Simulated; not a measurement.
# Hf chain started as a dimerised line: one chain at several levels of theory, part 3 of 4

How many channels does the Hf chain started as a dimerised line carry, and how sure is the answer?

DFT PBE, plane waves, PAW; relaxation of a chain's period (the session's first sound run).

So far, conductance of the lead as this run defines it (G₀): step 3 (the perfect wire, level PBE, cutoff 420 eV) 0.0123; step 5 (r2SCAN, cutoff 500 eV) 1.9e-5.

### 7. Bands of the perfect wire, level RPBE, cutoff 420 eV

This step: DFT RPBE, plane waves, PAW; channels and complex bands of a perfect chain.

The channels are counted again under RPBE, at the period that it gave.

The input, input.yaml:

```yaml
crystal:
  lattice:
    - [7.5, 0.0, 0.0]
    - [0.0, 7.5, 0.0]
    - [0.0, 0.0, 5.3810452892]
  atoms:
    - { symbol: Hf, position: [0.5, 0.5, 0.002135328] }
    - { symbol: Hf, position: [0.5, 0.5, 0.447864672] }
kpoints:
  mp_grid: { grid: [1, 1, 15] }
  band_path: { path: ["Γ", Z], npoints: 60 }
scf:
  occupations: { method: fermi_dirac, width: 0.05 }
hamiltonian:
  xc: rpbe
output:
  transmission:
    e_range: [-2, 2]
    de: 0.035
    kmesh: [1, 1]
    reduced_basis: true
    leads: [[0, 0]]
  dos: { projected: true, e_range: [-6, 4] }
```

Launch:

```sh
> dft run input.yaml --threads 4 --pin off --max-ram 8192MiB --backend cpu --events-out ev --progress --plain --runs-dir out
```

Numbers of over 12 decimals in the logs are rounded to 6 here.

Log:

```text
[...]
Crystal: 2 atoms, lattice volume = 302.684 Å³
Basis set: ecut = 420 eV, 5937 PW (Γ)
Bands: 32, of which v1, the nominal top of the filled ones, is band 26 counted from 1 (25 counted from 0)
Symmetry: 16 space group operations
[...]
k-points: 8 of 15
[...]
--- Transmission ---
  basis      : 497 plane waves across, 7 finite elements along
  points     : 1, standing for a mesh of 1 x 1
[...]
crystal 0  : Hf2, at the sites [0, 0], period 5.3810 Å: whole cells are its period
[...]
filled         : 0.1 meV over the level at which it is neutral
    channels       : 0.000000e0 a spin
[...]
slowest decay  : 0.0871 /Å at (0.0000, 0.0000)
[key lines of the parts left out:]
SCF converged after 8 iterations
Free energy (F): -31459.788606 eV
Fermi energy:    0.361730 eV
```

The job ended after 58 s (4 threads of Arm Neoverse V1, shared host; peak memory 0.65 GiB).

At the computed energy nearest the Fermi level there are 0 channels a spin, and the thermal average gives 0.00149 G₀; the gap is 0.40 eV.

### 8. Relaxing the period

This step: DFT LDA, plane waves, PAW; relaxation of a chain's period.

The relaxation is repeated under another functional. LDA has no gradient terms and tends to overbind, so it marks the short end of the likely bond lengths.

The input, input.yaml:

```yaml
crystal:
  lattice:
    - [7.5, 0.0, 0.0]
    - [0.0, 7.5, 0.0]
    - [0.0, 0.0, 6.65]
  atoms:
    - { symbol: Hf, position: [0.5, 0.5, 0.0], spin: 1.0 }
    - { symbol: Hf, position: [0.5, 0.5, 0.45], spin: 1.0 }
magnetization:
  spin_polarized: true
kpoints:
  mp_grid: { grid: [1, 1, 13] }
scf:
  occupations: { method: fermi_dirac, width: 0.05 }
hamiltonian:
  xc: lda
relax:
  cell: { fix: [a, b, alpha, beta, gamma] }
  max_steps: 60
```

Log:

```text
[...]
Crystal: 2 atoms, lattice volume = 374.062 Å³
Basis set: ecut = 420 eV, 7343 PW (Γ)
Bands: 33, of which v1, the nominal top of the filled ones, is band 26 counted from 1 (25 counted from 0)
Symmetry: 16 space group operations
[...]
k-points: 7 of 13
[...]
Starting moments: Σ|m| = 2 μB on 2 of 2 sites
[...]
0.000000       0.000000       0.008208
  P = ⅓ Tr σ = -0.2554 GPa (-2.554 kbar)
--- Relaxed structure (9 steps of the walk, 9 accepted, 1 SCFs on fresh bases) ---
[...]
cell:  # Å, volume = 288.9565 Å³
    - [7.5, 0.0, 0.0]
    - [0.0, 7.5, 0.0]
    - [0.0, 0.0, 5.137004]
  atoms:
    - { symbol: Hf, position: [0.5, 0.5, -0.00303285] }
    - { symbol: Hf, position: [0.5, 0.5, 0.453033] }
[key lines of the parts left out:]
SCF converged after 7 iterations
Magnetization: 0.0000 μB (26.0000 up, 26.0000 down)
Free energy (F): -30944.675811 eV
Fermi energy:    0.105669 eV
```

Elapsed: 44 s, on 4 threads; peak memory 0.71 GiB.

The steps of the relaxation:

```
step  energy less that of the first step (eV)  largest force component (eV/Å)  pressure (GPa)  volume (Å³)
   1                                   0.0000                          1.2563           -1.35       374.06
   2                                  -0.4925                          1.2881           -1.82       355.84
   3                                  -1.3316                          0.1275           -1.18       337.86
   4                                  -1.6654                          0.5622           -0.98       319.59
   5                                  -1.9413                          0.4898           -1.00       301.21
   6                                  -1.9939                          0.5525            0.32       283.01
   7                                  -2.0258                          0.0794           -0.28       288.87
   8                                  -2.0261                          0.0114           -0.26       289.06
   9                                  -2.0261                          0.0013           -0.26       288.96
 10*                                  -2.0238                          0.0064           -0.26       288.96
```

Relaxation steps marked * repeat the geometry before them on a plane-wave basis chosen anew for their cell, so energy and pressure can jump there.

The run keeps the 16 symmetry operations that it works with, so distortions that break them were not tested.

```
cell as run  before  after   change
      c (Å)   6.650  5.137  -22.8 %
```

The atoms that moved most (Å, along periodic axes as changes of fractional coordinates times the final cell, across vacuum about the mean position):

```
atom     dx     dy      dz  length
 Hf1  0.000  0.000  -0.016   0.016
 Hf2  0.000  0.000   0.016   0.016
```

The relaxed structure:

```xyz
2
Lattice="7.5000 0.0000 0.0000 0.0000 7.5000 0.0000 0.0000 0.0000 5.1370" Properties=species:S:1:pos:R:3
Hf    3.7500    3.7500   -0.0156
Hf    3.7500    3.7500    2.3272
```

The cell's length comes to 5.137 Å, -3.3 % against the first run, with no moment. That is -23 % against the start, more than a small adjustment.

The cell shrank by 22.8 % in its periodic edges. First to last step the energy falls by 2.024 eV, across changes of basis; the largest move, 0.016 Å, is that of Hf1 and 1 other atom alike.

### 9. Bands of the perfect wire, level LDA, cutoff 420 eV

This step: DFT LDA, plane waves, PAW; channels and complex bands of a perfect chain.

The channels are counted again under LDA, at the period that it gave.

The input, input.yaml:

```yaml
crystal:
  lattice:
    - [7.5, 0.0, 0.0]
    - [0.0, 7.5, 0.0]
    - [0.0, 0.0, 5.1370042262]
  atoms:
    - { symbol: Hf, position: [0.5, 0.5, 0.996967152] }
    - { symbol: Hf, position: [0.5, 0.5, 0.453032848] }
kpoints:
  mp_grid: { grid: [1, 1, 16] }
  band_path: { path: ["Γ", Z], npoints: 60 }
scf:
  occupations: { method: fermi_dirac, width: 0.05 }
hamiltonian:
  xc: lda
output:
  transmission:
    e_range: [-2, 2]
    de: 0.035
    kmesh: [1, 1]
    reduced_basis: true
    leads: [[0, 0]]
  dos: { projected: true, e_range: [-6, 4] }
```

Log:

```text
[...]
Crystal: 2 atoms, lattice volume = 288.956 Å³
Basis set: ecut = 420 eV, 5689 PW (Γ)
Bands: 32, of which v1, the nominal top of the filled ones, is band 26 counted from 1 (25 counted from 0)
Symmetry: 16 space group operations
[...]
k-points: 9 of 16
[...]
--- Transmission ---
  basis      : 497 plane waves across, 7 finite elements along
  points     : 1, standing for a mesh of 1 x 1
[...]
crystal 0  : Hf2, at the sites [0, 0], period 5.1370 Å: whole cells are its period
[...]
filled         : 0.1 meV over the level at which it is neutral
    channels       : 0.000000e0 a spin
[...]
slowest decay  : 0.0426 /Å at (0.0000, 0.0000)
[key lines of the parts left out:]
SCF converged after 8 iterations
Free energy (F): -30944.676632 eV
Fermi energy:    0.106716 eV
```

It took 54 s on 4 threads; peak memory 0.63 GiB; 3.3 min of CPU time.

At the computed energy nearest the Fermi level there are 0 channels a spin, and the thermal average gives 0.426 G₀; the gap is 0.11 eV.

Between step 3 and this run (LDA and another cell) the value for the conductance of the lead as this run defines it moves from 0.0123 G₀ to 0.426 G₀.

### 10. Comparing the runs

Times are for 4 threads of Arm Neoverse V1, shared host. The runs compared:

```
no.   level  conductance of the lead as this run defines it (G₀)  time  memory (GiB)
  1     PBE                                              0.01226  60 s          0.66
  2  r2SCAN                                              1.87e-5  89 s           1.2
  3    RPBE                                             0.001493  58 s          0.65
  4     LDA                                               0.4259  54 s          0.63
```

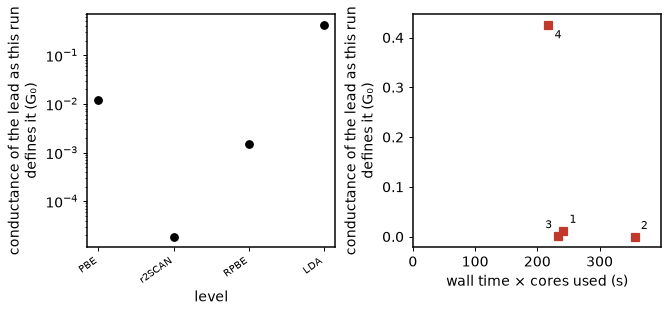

The series as plots; the last panel sets the first result against cost, with the runs numbered as in the table.

### 11. Relaxing the period, cutoff 1143 eV

This step: DFT PBE, plane waves, norm-conserving; relaxation of a chain's period.

The same functional on other atomic datasets tests how far the result hangs on the treatment of the cores. Against the first PBE run of this kind, the cutoff is 1143 eV against 420.

The input, input.yaml:

```yaml
crystal:
  lattice:
    - [7.5, 0.0, 0.0]
    - [0.0, 7.5, 0.0]
    - [0.0, 0.0, 6.65]
  atoms:
    - { symbol: Hf, position: [0.5, 0.5, 0.0], spin: 1.0 }
    - { symbol: Hf, position: [0.5, 0.5, 0.45], spin: 1.0 }
magnetization:
  spin_polarized: true
kpoints:
  mp_grid: { grid: [1, 1, 13] }
scf:
  occupations: { method: fermi_dirac, width: 0.05 }
hamiltonian:
  xc: pbe
  pseudopotentials: { kind: nc }
relax:
  cell: { fix: [a, b, alpha, beta, gamma] }
  max_steps: 60
```

Log:

```text
[...]
Crystal: 2 atoms, lattice volume = 374.062 Å³
Basis set: ecut = 1143 eV, 32885 PW (Γ), exchange–correlation on 180×180×150 points (8 copies of the dense FFT grid, shifted against one another)
Bands: 33, of which v1, the nominal top of the filled ones, is band 26 counted from 1 (25 counted from 0)
Symmetry: 16 space group operations
[...]
0.000000       0.000000      -0.006592
  P = ⅓ Tr σ = -0.2268 GPa (-2.268 kbar)
--- Relaxed structure (9 steps of the walk, 8 accepted, 1 SCFs on fresh bases) ---
[...]
cell:  # Å, volume = 298.4778 Å³
    - [7.5, 0.0, 0.0]
    - [0.0, 7.5, 0.0]
    - [0.0, 0.0, 5.306272]
  atoms:
    - { symbol: Hf, position: [0.5, 0.5, -0.000145384] }
    - { symbol: Hf, position: [0.5, 0.5, 0.450145] }
[key lines of the parts left out:]
SCF converged after 6 iterations
Magnetization: 0.0000 μB (26.0000 up, 26.0000 down)
Free energy (F): -14471.492635 eV
Fermi energy:    0.441214 eV
```

Elapsed: 3.3 min, on 4 threads; peak memory 2.1 GiB.

The cell's length comes to 5.306 Å, -0.1 % against the first run, with no moment. That is -20 % against the start, more than a small adjustment.

### 12. Relaxation of atoms and period

This step: DFT PBE, plane waves, PAW; relaxation of a chain's period.

No moment formed, so a run without spin should agree; this checks it and saves time.

input.yaml, the sections that differ from step 11:

```yaml
crystal:
  lattice:
    - [7.5, 0.0, 0.0]
    - [0.0, 7.5, 0.0]
    - [0.0, 0.0, 6.65]
  atoms:
    - { symbol: Hf, position: [0.5, 0.5, 0.0] }
    - { symbol: Hf, position: [0.5, 0.5, 0.45] }
hamiltonian:
  xc: pbe
# kpoints, scf, relax: as in step 11
# magnetization: removed
```

Log:

```text
[...]
Crystal: 2 atoms, lattice volume = 374.062 Å³
Basis set: ecut = 420 eV, 7343 PW (Γ), exchange–correlation on 108×108×90 points (8 copies of the dense FFT grid, shifted against one another)
Bands: 32, of which v1, the nominal top of the filled ones, is band 26 counted from 1 (25 counted from 0)
Symmetry: 16 space group operations
[...]
k-points: 7 of 13
[...]
-0.336123       0.000000       0.000000
        0.000000      -0.336123       0.000000
        0.000000       0.000000      -0.000459
  P = ⅓ Tr σ = -0.2242 GPa (-2.242 kbar)
--- Relaxed structure (11 steps of the walk, 10 accepted, 1 SCFs on fresh bases) ---
[...]
cell:  # Å, volume = 298.6990 Å³
    - [7.5, 0.0, 0.0]
    - [0.0, 7.5, 0.0]
    - [0.0, 0.0, 5.310204]
  atoms:
    - { symbol: Hf, position: [0.5, 0.5, 0.000307581] }
    - { symbol: Hf, position: [0.5, 0.5, 0.449692] }
[key lines of the parts left out:]
SCF converged after 7 iterations
Free energy (F): -31434.470120 eV
Fermi energy:    0.287035 eV
```

Run time: 18 s. Hardware: 4 threads; peak memory 0.65 GiB.

The cell's length comes to 5.310 Å, +0.0 % against the first run, with spin left out. That is -20 % against the start, more than a small adjustment.

### 13. The series together

Times are for 4 threads of Arm Neoverse V1, shared host. The series side by side:

```
no.          level  cell length along the wire (Å)     time  memory (GiB)
  1            PBE                           5.310     45 s          0.76
  2         r2SCAN                           5.308  2.4 min           1.5
  3           RPBE                           5.381     89 s          0.95
  4            LDA                           5.137     44 s          0.71
  5  PBE, NC files                           5.306  3.3 min           2.1
  6   PBE, no spin                           5.310     18 s          0.65
```

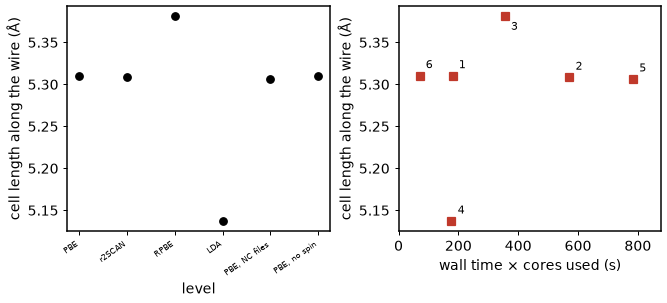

The series as plots; the last panel sets the first result against cost, with the runs numbered as in the table.

(Part 3 of 4 ends here.)

[Logs are printed without paths, hosts, clocks, repeated set-up lines and the standing remarks that a program may print on its own settings, such as how far it seeks lower states.]

[Hosts, paths, dates, database ids (printed as entryN), source tags and the programs' standing remarks are cut or masked in the printed files.]
